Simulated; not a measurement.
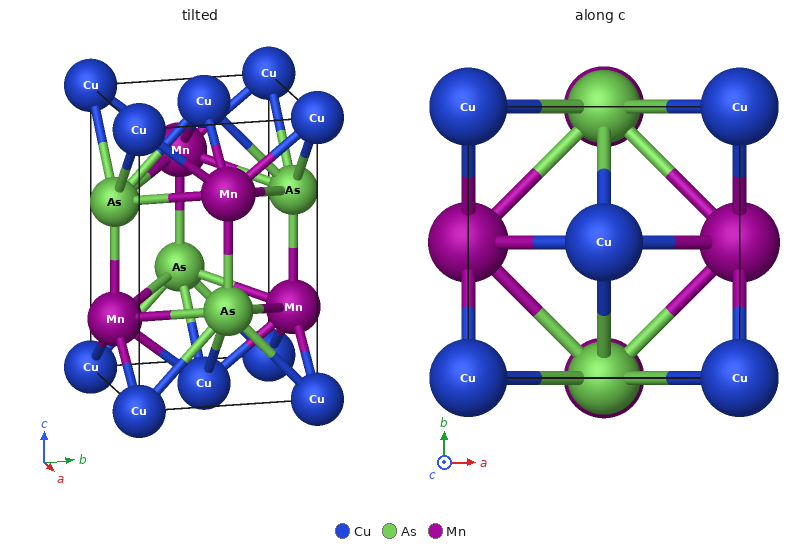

An orthographic ball-and-stick view of the structure, slightly off an axis and along the c axis. The lines enclose the conventional unit cell; boundary atoms appear with their images. Cell: a = 3.91 Å, b = 3.91 Å, c = 6.16 Å, α = 90.00°, β = 90.00°, γ = 90.00°.

The geometry is that of a generated cell, made by putting these elements into a known structure type (the compound may or may not exist in this form), without relaxation. A calculation with the program used it as input.

Q: Summary of the structure:

A: It has the composition MnCuAs. The symmetry is that of P4/nmm (No. 129), on a primitive tetragonal lattice. Its structure type: PbFCl type. Content of the cell: 2 Mn, 2 Cu, 2 As (Z = 2).

The numbers come from DFT, PAW plane waves, PBE, using 420 eV cutoff, a 5×5×3 grid in reciprocal space, Fermi-Dirac smearing of 0.086 eV, spinor wavefunctions.

Q: Which atoms carry magnetic moments in this run, and how do they order?

A: The state reached is ferromagnetic. Sizes: Mn 3.3 μB; net moment 7.3 μB in the run's cell of 6 atoms.

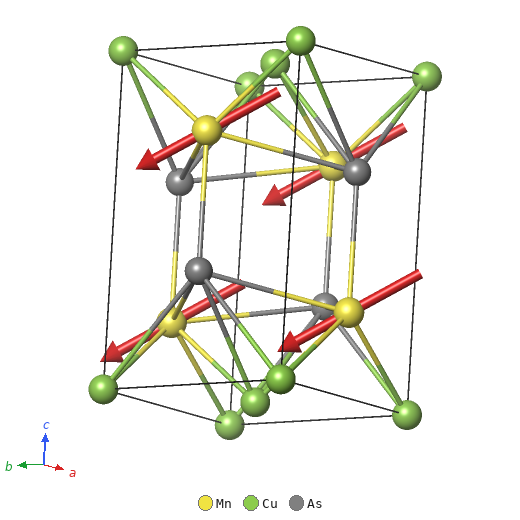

Site moments above 0.25 μB as arrows, small induced ones on non-metal atoms left out (red along the largest or up, blue against, purple across). The run's cell of 6 atoms is drawn.

Q: Classify it as metallic or gapped, with the value.

A: No gap: in this calculation bands cross the Fermi level.

Q: What are the atomic charges by Bader's partition?

A: Mn +0.62 e; Cu -0.13 e; As -0.48 e.

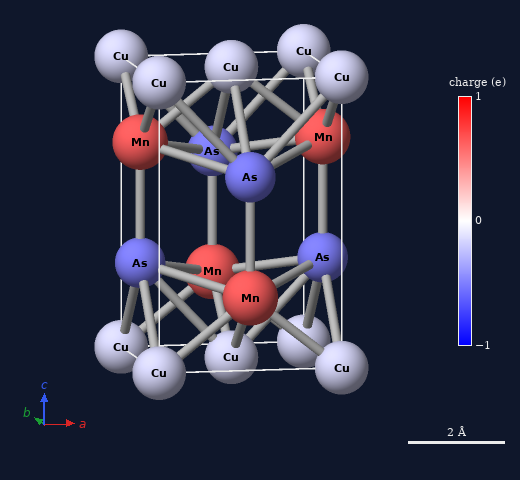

The atoms coloured by those charges. The run's cell of 6 atoms is drawn.

Q: Is this the optimised geometry for these settings?

A: No. The largest force is 1.39 eV/Å, on Mn. The pressure is -1.5 GPa. The stress isn't hydrostatic: its largest component is 3.2 GPa in size.

Run time: the run behind this (6 atoms in its input) took 79 s (wall time) on 2 threads (processor not recorded). The program was a development build.
